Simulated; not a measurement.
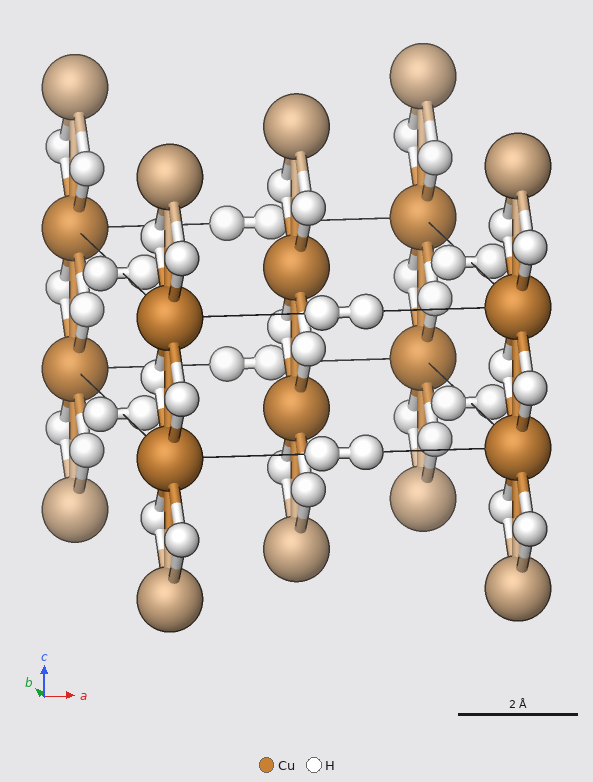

*The structure as given in the input (ball-and-stick view of the cell 2 times as large as that of the calculation, set on its symmetry axes, seen slightly off an axis; neighbours outside the cell are drawn fainter).*

Band-structure calculation, with input and output: CuH₄

System: CuH₄ (Cmmm, 5 atoms in the cell).
Method: DFT PBE, scalar-relativistic, plane waves, PAW, no spin polarisation.

The structure was made by a generator, so it may or may not be a known phase.

### Input
```yaml
crystal:
  lattice:
    - [2.9768825237, -4.4388911903, 0.0]
    - [2.9768825237, 4.4388911903, 0.0]
    - [0.0, 0.0, 2.4041448011]
  atoms:
    - { symbol: Cu, position: [0.0, 0.0, 0.0] }
    - { symbol: H, position: [0.5630734617, 0.5630734617, 0.0] }
    - { symbol: H, position: [0.4369265383, 0.4369265383, 0.0] }
    - { symbol: H, position: [0.1236435142, 0.8763564858, 0.5] }
    - { symbol: H, position: [0.8763564858, 0.1236435142, 0.5] }
basis:
  ecutwfc: 420
kpoints:
  mp_grid: { grid: [8, 8, 16] }
  band_path:
    path:
      - [[0.0, 0.0, 0.0], [-0.5, 0.5, 0.0], [-0.36243833, 0.63756167, 0.0]]
      - [[0.36243833, 0.36243833, 0.0], [0.0, 0.0, 0.0], [0.0, 0.0, 0.5], [0.36243833, 0.36243833, 0.5]]
      - [[-0.36243833, 0.63756167, 0.5], [-0.5, 0.5, 0.5], [-0.5, 0.5, 0.0]]
      - [[0.0, 0.0, 0.0], [0.0, 0.5, 0.0], [0.0, 0.5, 0.5], [0.0, 0.0, 0.5], [-0.5, 0.5, 0.5]]
    npoints: 14
hamiltonian:
  xc: pbe
scf:
  occupations: { method: gaussian, width: 0.1 }
  n_extra_bands: 12
output:
  forces: true
  stress: true
  eigenvalues: true
  populations: true
  dos: { projected: true, de: 0.02, nscf_kmesh: { grid: [10, 10, 20] } }
  bader: true
  write_density: true
  write_potential: true
  elf: true
  volumetric_format: npy
```

Launched with:
```bash
dft run input.yaml --threads 1 --pin off --max-ram 2048MiB --backend cpu --events-out ev --progress --plain --runs-dir out
```

### The program's output
```
scf.n_extra_bands = 12 over 12 filled bands (N_el = 23.0): the run solves 24 bands
Engine: dft, x86_64-unknown-linux-gnu
Pseudopotentials: kind: paw
Pseudopotential: Cu, paw, valence charge 19, recommended cutoff 420 eV (normal), Cu.paw
Pseudopotential: H, paw, valence charge 1, recommended cutoff 420 eV (normal), H.paw
Functional definition: PBE
  parameter kappa = 0.804
  parameter beta = 0.06672455060314922
  exchange = pbe_x(kappa = kappa, mu = beta*pi^2/3)
  correlation = pbe_c(beta = beta)
Crystal: 5 atoms, lattice volume = 63.537 Å³
Basis set: ecut = 420 eV, 1215 PW (Γ), exchange–correlation on 72×72×36 points (8 copies of the dense FFT grid, shifted against one another)
Bands: 24, of which v1, the nominal top of the filled ones, is band 12 counted from 1 (11 counted from 0)
Symmetry: 8 space group operations
Space group: Cmmm (ITA 65), of the structure as read, at distance tolerance 4.0e-5 Å
k-points: 189 of 1024
Non-local potential: Cu, projectors of the file, l = 0: 3, l = 1: 2, l = 2: 3, l = 3: 1
Non-local potential: H, projectors of the file, l = 0: 2, l = 1: 1
PAW form: soft (Blöchl's): semilocal exchange-correlation on the pseudo side does not see the compensation charge
PAW one-centre angular grid: Cu, 590 points (default); XC on 64 Gauss nodes
PAW one-centre angular grid: H, 110 points (default); XC on 64 Gauss nodes
Initial density: superposition of atomic densities (neutral atoms: chi_scale 0, normalization atom), corrected by the library's trained network
Initial wavefunctions: pseudopotential atomic-orbital guess
Functional: x = pbe(κ = 0.804, μ = 0.2195149727645171), c = pbe(β = 0.06672455060314922)
SCF iter   1: F=—  HF=-6687.673469 eV  |F-HF|=—  |Δ(HF+E_count)|=         —  Δρ=5.28e-3  dr2=3.97e-2  ethr=1.77e-3  ⟨swp⟩=5.1  Hψ=21263  notcnv=0  defer=412
preconditioner: auto → LDOS  [metal: Δε(μ)=0.005 eV  Ē_g=15.161 eV  σ=0.100 eV  W_gap=0.03  n_scr=8 (ndim 8)  ℏωp=18.0 eV  f_vac=0.338  D(μ)=0.66/eV (n_scr^D=4)  β→1.0]
SCF iter   2: F=—  HF=-6687.661321 eV  |F-HF|=—  |Δ(HF+E_count)|=   1.21e-2  Δρ=5.59e-3  dr2=1.30e-2  ethr=1.72e-4  ⟨swp⟩=2.4  Hψ=8517  notcnv=0  defer=1197
SCF iter   3: F=—  HF=-6687.658829 eV  |F-HF|=—  |Δ(HF+E_count)|=   2.49e-3  Δρ=2.85e-3  dr2=2.83e-3  ethr=5.66e-5  ⟨swp⟩=2.6  Hψ=8429  notcnv=0  defer=1195
SCF iter   4: F=—  HF=-6687.657960 eV  |F-HF|=—  |Δ(HF+E_count)|=   8.69e-4  Δρ=1.86e-4  dr2=2.07e-5  ethr=1.23e-5  ⟨swp⟩=2.1  Hψ=5097  notcnv=0  defer=1195
SCF iter   5: F=—  HF=-6687.657959 eV  |F-HF|=—  |Δ(HF+E_count)|=   9.46e-7  Δρ=2.24e-4  dr2=2.17e-5  ethr=9.01e-8  ⟨swp⟩=2.0  Hψ=4596  notcnv=0  defer=1195
SCF iter   6: F=—  HF=-6687.657957 eV  |F-HF|=—  |Δ(HF+E_count)|=   1.91e-6  Δρ=5.20e-5  dr2=1.13e-6  ethr=9.01e-8  ⟨swp⟩=2.3  Hψ=4630  notcnv=0  defer=1195
SCF iter   7: F=-6687.657957 eV  HF=-6687.657957 eV  |F-HF|=5.73e-10  |Δ(HF+E_count)|=   7.34e-8  Δρ=2.84e-6  dr2=4.42e-9  ethr=4.35e-10  ⟨swp⟩=11.4  Hψ=28844  notcnv=0
SCF 1 converged in 7 iterations: F = -6687.657957 eV  dr2 = 4.42e-9
  greatest PAW one-centre occupation: 1.000 electrons in one spin orbital (limit 2), on the Cu atom at site 0 (counted from 0), in its partial waves of l = 0
```

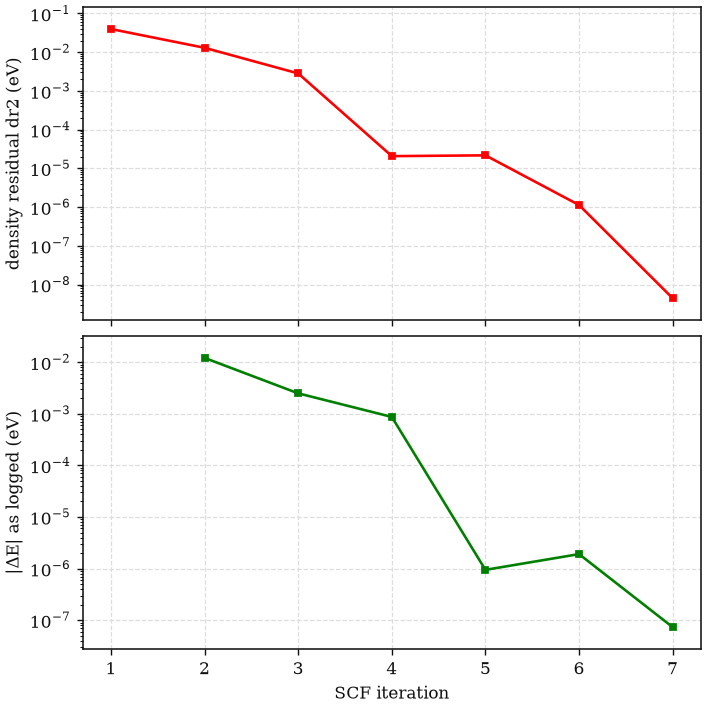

*Convergence of the self-consistent field: density residual dr2 and size of the energy change against the SCF iteration.*

The residual falls almost steadily, with no more than small rises.

```
NSCF: frozen V_eff on 158 k-points
NSCF: frozen V_eff on 341 k-points
SCF converged after 7 iterations
Free energy (F): -6687.657957 eV
Harris-Foulkes:  -6687.657957 eV  (|F-HF|=5.73e-10)
Internal energy: -6687.654730 eV  (E = F + TS)
E sigma→0 (E₀):  -6687.656344 eV
Entropy (-TS):   -0.003226 eV (-0.645 meV/atom)
Fermi energy:    0.482361 eV
--- Per-component energies (eV) ---
  E_band       = -693.523890
  E_kinetic    = 352.124376
  E_local      = -7465.525841  (includes V_loc(G=0)·N_el)
  E_nonlocal   = 393.759838
  E_hartree    = 3318.325690
  E_xc         = -124.095160
  E_vxc        = -159.915503  (∫ρ·V_xc dr)
  E_paw        = -1662.895306  (= ΣΔE_a)
  E_vpaw       = -450.619711  (= ΣTr[D̂ρ^β])
  E_aug_tail   = -0.004499  (compensation charges beyond the density's cutoff)
  E_ewald      = -1499.343827
  E_smearing   = -0.003226  (= −TS)
  E_closure    = 0.000000  (closes the sum)
  Σ components = -6687.657957   (vs F -6687.657957, Δ=0.00e0)
--- Forces (eV/Å), atoms counted from 1 ---
  atom   1  Cu     0.00000000     0.00000000     0.00000000
  atom   2  H     -0.00124448     0.00000000     0.00000000
  atom   3  H      0.00124448     0.00000000    -0.00000000
  atom   4  H      0.00000000    -0.00137532     0.00000000
  atom   5  H     -0.00000000     0.00137532    -0.00000000
  max |Σ_I F_I| component: 4.34e-19 eV/Å
--- Stress (GPa, compression-positive) ---
       -0.015187      -0.000000      -0.000000
       -0.000000       0.020877      -0.000000
       -0.000000      -0.000000       0.003235
  P = ⅓ Tr σ = 0.0030 GPa (0.030 kbar)
--- Band table (eV; the first three rows and the last of 189) ---
  k-point 0: bands = ["-112.3995", "-69.8948", "-69.8750", "-69.4632", "-7.6809", "-6.0885", "-3.2125", "-2.8565", "-2.3998", "-2.2035", "-1.9079", "-1.6917", "2.0239", "6.0535", "6.9961", "7.1992", "10.3352", "10.9788", "15.7005", "18.4821", "19.6394", "19.7324", "19.8870", "20.5282"]
  k-point 1: bands = ["-112.3991", "-69.8993", "-69.8745", "-69.4628", "-7.5802", "-6.0212", "-3.2239", "-3.1715", "-2.3875", "-1.8945", "-1.7638", "-1.7627", "2.1629", "6.1348", "7.0881", "7.3008", "10.3224", "11.0804", "15.7556", "17.6586", "18.8469", "19.5729", "19.7442", "20.6131"]
  k-point 2: bands = ["-112.3979", "-69.9121", "-69.8732", "-69.4617", "-7.2838", "-5.8225", "-3.7337", "-3.0539", "-2.3527", "-1.9483", "-1.8564", "-1.0341", "2.5563", "6.3785", "7.3650", "7.6050", "10.2451", "11.3777", "15.3021", "15.8159", "18.7715", "18.9204", "19.6287", "20.0429"]
  k-point 188: bands = ["-112.3884", "-70.0120", "-69.8626", "-69.4528", "-5.3624", "-4.3317", "-3.0009", "-2.9050", "-2.2300", "-2.0728", "-1.6474", "3.8277", "5.0760", "6.8081", "6.9141", "7.9140", "10.1362", "12.9617", "13.1457", "14.1680", "15.1390", "15.2606", "16.3078", "17.5542"]
--- Löwdin populations: 5 sites ---
  site symbol       q [e]
     0     Cu     18.3212
     1      H      0.9855
     2      H      0.9855
     3      H      1.2773
     4      H      1.2773
  spilling = 0.006657 (of n_electrons = 23.000000)
--- Bader charges: 5 sites ---
  site symbol  charge [e]  shift [e]
     0     Cu      0.4856     0.0063
     1      H     -0.0069     0.0000
     2      H     -0.0069     0.0000
     3      H     -0.2359     0.0032
     4      H     -0.2359     0.0032
  estimated error of the sums over rays = 2.1e-4 e
```

### File bader_charges.tsv
```
# site	symbol	x_ang	y_ang	z_ang	partial_charge_e	electrons	volume_ang3	relative_density_drop	shared_charge_e	partial_wave_shift_e
# quadrature_error_electrons = 2.1e-4
0	Cu	0.0000	0.0000	0.0000	0.48558	28.51442	17.54	-	0.48558	0.00631
1	H	3.3524	0.0000	0.0000	-0.00687	1.00687	8.73	-	-0.00687	0.00000
2	H	2.6014	0.0000	0.0000	-0.00688	1.00688	8.73	-	-0.00688	0.00000
3	H	2.9769	3.3412	1.2021	-0.23591	1.23591	10.13	-	-0.23591	0.00315
4	H	2.9769	-3.3412	1.2021	-0.23591	1.23591	10.13	-	-0.23591	0.00315
```

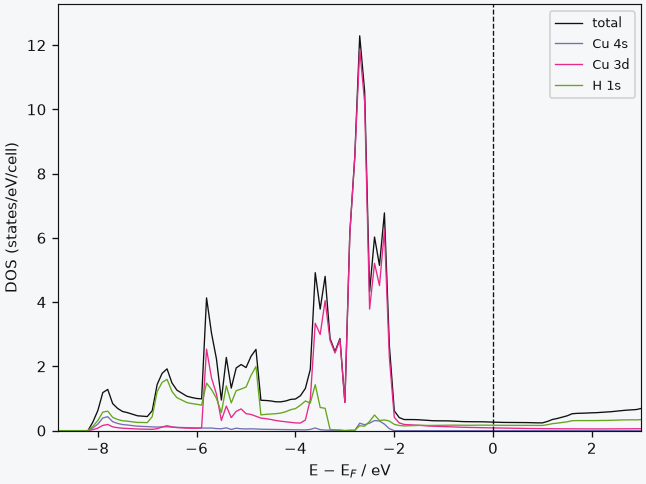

*Density of states (projected on Löwdin-orthogonalised atomic shells), with energies from the Fermi level.*

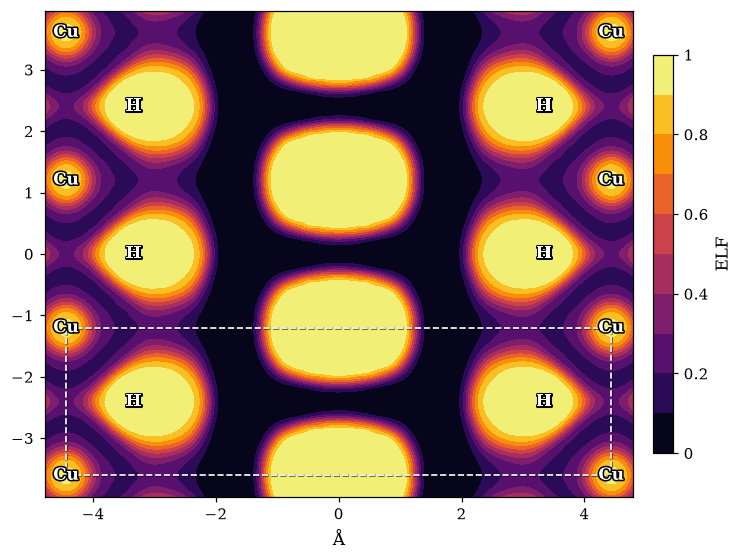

*ELF on the (100) plane of the conventional cell.*

The plane passes through Cu and H nuclei. Cu–H (1.63 Å): the ELF climbs to about 1 towards the hydrogen, as it does in any bond to H. Cu–Cu (2.40 Å): the ELF is about 0.30 at the midpoint (no localised pair between them). The strong features right at Cu lie inside the PAW spheres (semicore, d or f shells) and say nothing about bonding. The fields are those of the smooth PAW valence density.

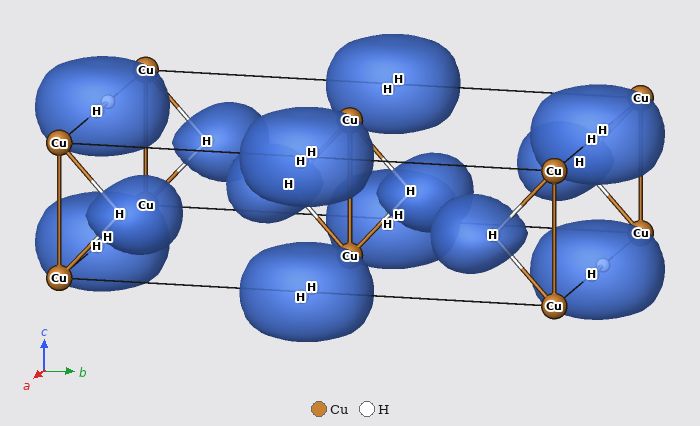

*Isosurface of the electron localisation function at 0.75 (blue), seen slightly off an axis. Core shells and regions of very low density are left out. Sticks mark near contacts. The outline is the cell set on symmetry axes.*

Values along some short contacts: Cu–H (1.63 Å): the ELF climbs to about 1 towards the hydrogen.

### Key numbers

```csv
quantity,value
outcome,converged
space group (tolerance 0.01 Å),Cmmm (65)
electrons treated,23
free energy,−6687.6580 eV
Fermi energy,0.482 eV
gap on the k-point mesh,none (metallic)
pressure,0.00 GPa
largest force (length of the vector),0.001 eV/Å
hardware,"1 thread of Intel Xeon (Granite Rapids), 64 GiB of memory available, shared host"
wall time,42 s
peak memory,0.64 GiB
```
